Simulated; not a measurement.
# Band-structure calculation of MgTe (part 2 of 2)

MgTe (4 atoms in the cell); DFT, HSE06, plane waves, PAW, no spin polarisation; cutoff 420 eV, 6×6×2 k-mesh, fixed occupations. The structure was built on a prototype by a generator. The geometry comes from this level: r2SCAN.

Geometry of the input (Å; fractional positions):
```
4.5776  0.0000  0.0000
-2.2888  3.9643  0.0000
0.0000  0.0000  7.4551
Mg 0.3333  0.6667  -0.0006
Mg 0.6667  0.3333  0.4994
Te 0.3333  0.6667  0.3756
Te 0.6667  0.3333  0.8756
```

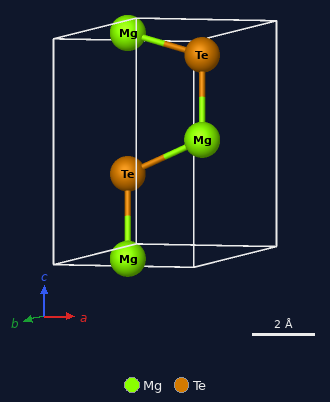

*The structure (ball-and-stick view of the cell of the calculation, seen at an oblique angle). An atom can appear more than once, as a periodic image.*

## Output, continued
```
  k-point 2: bands = ["-76.4068", "-76.4067", "-41.2983", "-41.2979", "-41.2975", "-41.2974", "-41.2974", "-41.2973", "-33.5431", "-33.5429", "-33.5426", "-33.5425", "-33.5425", "-33.5424", "-33.5338", "-33.5338", "-33.5335", "-33.5334", "-7.2618", "-6.6349", "0.4548", "2.3612", "2.8154", "3.0011", "3.6321", "3.6576", "7.9978", "8.3216", "9.6658", "10.2625", "10.3466"]
  k-point 13: bands = ["-76.4067", "-76.4067", "-41.2981", "-41.2981", "-41.2976", "-41.2976", "-41.2976", "-41.2976", "-33.5430", "-33.5430", "-33.5424", "-33.5424", "-33.5424", "-33.5424", "-33.5335", "-33.5335", "-33.5335", "-33.5335", "-6.5396", "-6.5396", "0.5966", "0.5966", "1.7103", "1.7103", "3.0986", "3.0986", "8.5023", "8.5023", "9.7329", "9.7329", "11.3623"]
```

## File bands.tsv
```
# k_distance	band_0	band_1	band_2	band_3	band_4	band_5	band_6	band_7	band_8	band_9	band_10	band_11	band_12	band_13	band_14	band_15	band_16	band_17	band_18	band_19	band_20	band_21	band_22	band_23	band_24	band_25	band_26	band_27	band_28	band_29	band_30
# fermi_ev = 3.769871
# lock_threshold_ev = 1e-6
# [0, 0, 0] at k_distance = 0.000000
# [0.5, 0, 0] at k_distance = 0.792461
# [0.3333333333, 0.3333333333, 0] at k_distance = 1.249989
# [0, 0, 0.5] at k_distance = 2.257415
# [0.5, 0, 0.5] at k_distance = 3.049876
# [0.3333333333, 0.3333333333, 0.5] at k_distance = 3.507403
# [-0.010417, 0.005208, 0] at k_distance = 4.521403
# levels_relative_to = fermi_ev
# free_energy_ev = -17820.971489
# largest_residual_norms_ev = 8.474e-5 8.631e-5 2.000e-4 1.744e-4 1.886e-4 2.201e-4 1.669e-4 1.893e-4 7.657e-5 5.930e-5 7.288e-5 7.892e-5 4.877e-4 5.521e-5 6.587e-4 6.654e-4 4.786e-5 6.280e-5 3.103e-4 3.168e-4 1.195e-3 7.964e-4 7.965e-4 7.993e-4 8.006e-4 8.002e-4 1.260e-3 1.621e-3 1.626e-3 1.320e-3 1.565e-3
0.000000	-80.176626	-80.176605	-45.068217	-45.067762	-45.067277	-45.067277	-45.067163	-45.067163	-37.312953	-37.312874	-37.312406	-37.312406	-37.312368	-37.312368	-37.303713	-37.303713	-37.303333	-37.303333	-11.163384	-10.476706	-3.504135	-0.524169	-0.524169	-0.000696	0.000000	0.000000	3.317339	3.814348	6.189156	6.189156	6.574125
0.792461	-80.176608	-80.176601	-45.068075	-45.067920	-45.067567	-45.067512	-45.067410	-45.067279	-37.313082	-37.312706	-37.312598	-37.312215	-37.312133	-37.312038	-37.303573	-37.303493	-37.303463	-37.303138	-10.496030	-10.254964	-3.308341	-2.801577	-2.100084	-1.316059	-1.045206	-0.476194	3.947309	4.717582	5.064791	6.391330	7.665287
1.249989	-80.176603	-80.176603	-45.067998	-45.067998	-45.067567	-45.067439	-45.067439	-45.067426	-37.312764	-37.312764	-37.312326	-37.312326	-37.312289	-37.312174	-37.303570	-37.303393	-37.303393	-37.303219	-10.314949	-10.314949	-2.735306	-2.735306	-2.512558	-1.497416	-1.497416	-1.460913	4.292527	6.693772	6.693772	6.995663	7.240605
2.257415	-80.176615	-80.176615	-45.067989	-45.067989	-45.067220	-45.067220	-45.067220	-45.067220	-37.312912	-37.312912	-37.312387	-37.312387	-37.312387	-37.312387	-37.303519	-37.303519	-37.303519	-37.303519	-10.850581	-10.850581	-2.112012	-2.112012	-0.276157	-0.276157	-0.276157	-0.276157	4.324523	4.324523	6.450568	6.450568	6.450568
3.049876	-80.176604	-80.176604	-45.068017	-45.068017	-45.067523	-45.067523	-45.067345	-45.067345	-37.313010	-37.313010	-37.312286	-37.312286	-37.312082	-37.312082	-37.303515	-37.303515	-37.303317	-37.303317	-10.374299	-10.374299	-3.405865	-3.405865	-0.950288	-0.950288	-0.940549	-0.940549	4.014977	4.014977	5.101392	5.101392	8.040714
3.507403	-80.176603	-80.176603	-45.068017	-45.068017	-45.067497	-45.067497	-45.067423	-45.067423	-37.312844	-37.312844	-37.312245	-37.312245	-37.312232	-37.312232	-37.303401	-37.303401	-37.303395	-37.303395	-10.309461	-10.309461	-3.173226	-3.173226	-2.059587	-2.059587	-0.671308	-0.671308	4.732422	4.732422	5.963067	5.963067	7.592421
4.521403	-80.176626	-80.176605	-45.068218	-45.067762	-45.067277	-45.067277	-45.067163	-45.067163	-37.312955	-37.312874	-37.312408	-37.312406	-37.312371	-37.312369	-37.303713	-37.303713	-37.303340	-37.303335	-11.162980	-10.476473	-3.503555	-0.527656	-0.525052	-0.005189	-0.000321	0.000119	3.321459	3.818098	6.186470	6.190639	6.575401
```

## File rho_z.tsv
```
# z_ang	rho[e/angstrom^3]
# format = dft-planar-average/11
# lattice	4.577635644	0.000000000	0.000000000
# lattice	-2.288817822	3.964348757	0.000000000
# lattice	0.000000000	0.000000000	7.455089265
# sites	4
# site	12	0.000000000	2.642899171	-0.004533080
# site	12	2.288817822	1.321449586	3.723011553
# site	52	0.000000000	2.642899171	2.800191554
# site	52	2.288817822	1.321449586	6.527736187
0.000000	8.477760e-1
0.149102	6.960592e-1
0.298204	4.237590e-1
0.447305	1.984112e-1
0.596407	8.930661e-2
0.745509	5.542797e-2
0.894611	4.634343e-2
1.043712	4.511218e-2
1.192814	4.874934e-2
1.341916	5.641908e-2
1.491018	6.853301e-2
1.640120	8.571470e-2
1.789221	1.090956e-1
1.938323	1.397560e-1
2.087425	1.909372e-1
2.236527	2.951813e-1
2.385629	4.658450e-1
2.534730	6.652994e-1
2.683832	8.202973e-1
2.832934	8.656341e-1
2.982036	7.863116e-1
3.131137	6.413798e-1
3.280239	5.555186e-1
3.429341	6.250610e-1
3.578443	7.870546e-1
3.727545	8.477760e-1
3.876646	6.960592e-1
4.025748	4.237590e-1
4.174850	1.984112e-1
4.323952	8.930661e-2
4.473054	5.542797e-2
4.622155	4.634343e-2
4.771257	4.511218e-2
4.920359	4.874934e-2
5.069461	5.641908e-2
5.218562	6.853301e-2
5.367664	8.571470e-2
5.516766	1.090956e-1
5.665868	1.397560e-1
5.814970	1.909372e-1
5.964071	2.951813e-1
6.113173	4.658450e-1
6.262275	6.652994e-1
6.411377	8.202973e-1
6.560479	8.656341e-1
6.709580	7.863116e-1
6.858682	6.413798e-1
7.007784	5.555186e-1
7.156886	6.250610e-1
7.305987	7.870546e-1
```

## File v_z.tsv
```
# z_ang	v_es[eV]	v_tot[eV]
# format = dft-planar-average/11
# xc	hse06
# density_cutoff_ev	1680
# datasets	Mg=:simpson_from_first_knot:soft:fock:shift=0	Te=:simpson_from_first_knot:soft:fock:shift=0
# lattice	4.577635644	0.000000000	0.000000000
# lattice	-2.288817822	3.964348757	0.000000000
# lattice	0.000000000	0.000000000	7.455089265
# sites	4
# site	12	0.000000000	2.642899171	-0.004533080
# site	12	2.288817822	1.321449586	3.723011553
# site	52	0.000000000	2.642899171	2.800191554
# site	52	2.288817822	1.321449586	6.527736187
0.000000	-9.476368e-1	-8.341141e0
0.149102	4.135601e-1	-6.551478e0
0.298204	2.058672e0	-4.405345e0
0.447305	3.774069e0	-2.146643e0
0.596407	5.281935e0	-1.139511e-1
0.745509	6.393165e0	1.389816e0
0.894611	7.165189e0	2.308808e0
1.043712	7.739961e0	2.975875e0
1.192814	8.142958e0	3.363992e0
1.341916	8.348203e0	3.412768e0
1.491018	8.322259e0	3.191086e0
1.640120	8.012924e0	2.640326e0
1.789221	7.257535e0	1.563157e0
1.938323	6.128030e0	3.728675e-2
2.087425	5.157327e0	-1.373468e0
2.236527	4.768149e0	-2.229930e0
2.385629	5.004700e0	-2.431076e0
2.534730	5.569526e0	-2.215688e0
2.683832	5.946321e0	-2.060366e0
2.832934	5.657918e0	-2.489141e0
2.982036	4.516720e0	-3.703896e0
3.131137	2.675393e0	-5.571013e0
3.280239	6.220330e-1	-7.565648e0
3.429341	-9.724454e-1	-8.974230e0
3.578443	-1.541583e0	-9.277239e0
3.727545	-9.476368e-1	-8.341141e0
3.876646	4.135601e-1	-6.551478e0
4.025748	2.058672e0	-4.405345e0
4.174850	3.774069e0	-2.146643e0
4.323952	5.281935e0	-1.139511e-1
4.473054	6.393165e0	1.389816e0
4.622155	7.165189e0	2.308808e0
4.771257	7.739961e0	2.975875e0
4.920359	8.142958e0	3.363992e0
5.069461	8.348203e0	3.412768e0
5.218562	8.322259e0	3.191086e0
5.367664	8.012924e0	2.640326e0
5.516766	7.257535e0	1.563157e0
5.665868	6.128030e0	3.728675e-2
5.814970	5.157327e0	-1.373468e0
5.964071	4.768149e0	-2.229930e0
6.113173	5.004700e0	-2.431076e0
6.262275	5.569526e0	-2.215688e0
6.411377	5.946321e0	-2.060366e0
6.560479	5.657918e0	-2.489141e0
6.709580	4.516720e0	-3.703896e0
6.858682	2.675393e0	-5.571013e0
7.007784	6.220330e-1	-7.565648e0
7.156886	-9.724454e-1	-8.974230e0
7.305987	-1.541583e0	-9.277239e0
```

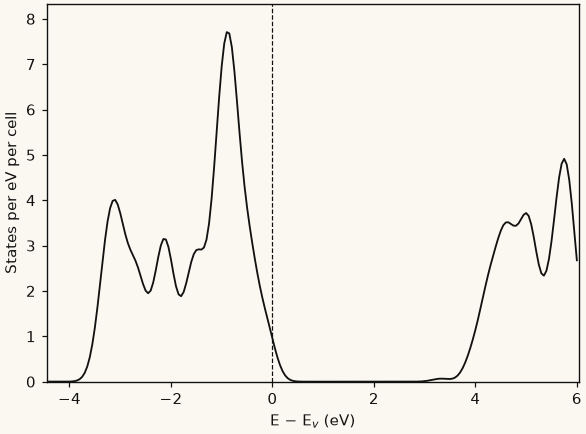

*Density of states (the curve is built from the levels of the k mesh with Gaussians 0.4 eV wide, which also blur the band edges), with energies from the valence-band top.*

There is a gap of 3.32 eV on the k-point mesh. Small ripples come from the finite k-point mesh.

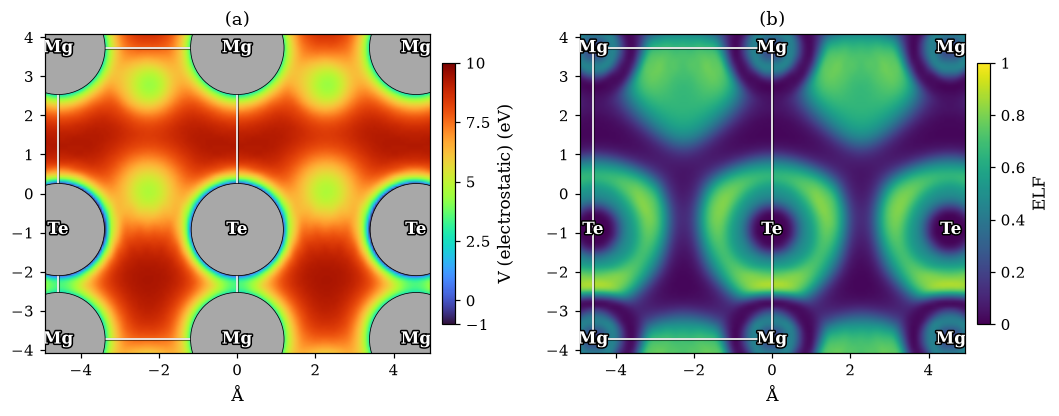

*(a) electrostatic potential energy of an electron; (b) electron localisation function on the (010) plane of the conventional cell. Grey discs, where drawn, cover atomic cores.*

Atoms in the plane: Mg and Te. Mg–Te (2.80 Å): the ELF is about 0.90 at the midpoint. Outside the cores the potential energy rises away from the atoms and is highest about 2.6 Å from the nearest atoms; outside the discs it spans about 10 eV, and its zero is arbitrary. The plotted fields are those of the smooth pseudo-waves, so they aren't physical inside the PAW spheres.

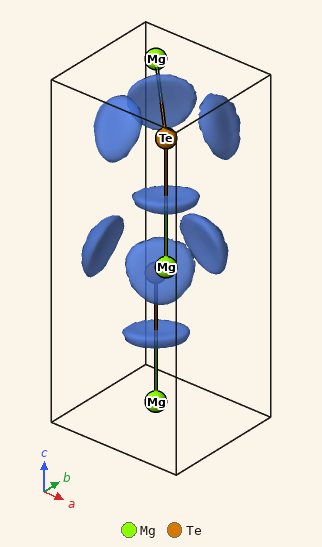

*Isosurface of the ELF at 0.8 (blue), seen at an oblique angle. Core shells and regions of very low density are left out. Sticks mark near contacts. The outline is the cell set on symmetry axes.*

Values along some short contacts: Mg–Te (2.80 Å): the ELF is about 0.85 at the midpoint.

Timing: the HSE06 single point behind this (4 atoms in its input) took 2.6 min (wall time) on 2 threads of Arm Neoverse V1, with a peak memory of 1.4 GiB. The command was `dft run input.yaml --threads 2 --pin off --max-ram 2211MiB --backend cpu --events-out ev --progress --plain --runs-dir out`. The host was shared, so the time is rough. The program was a development build.
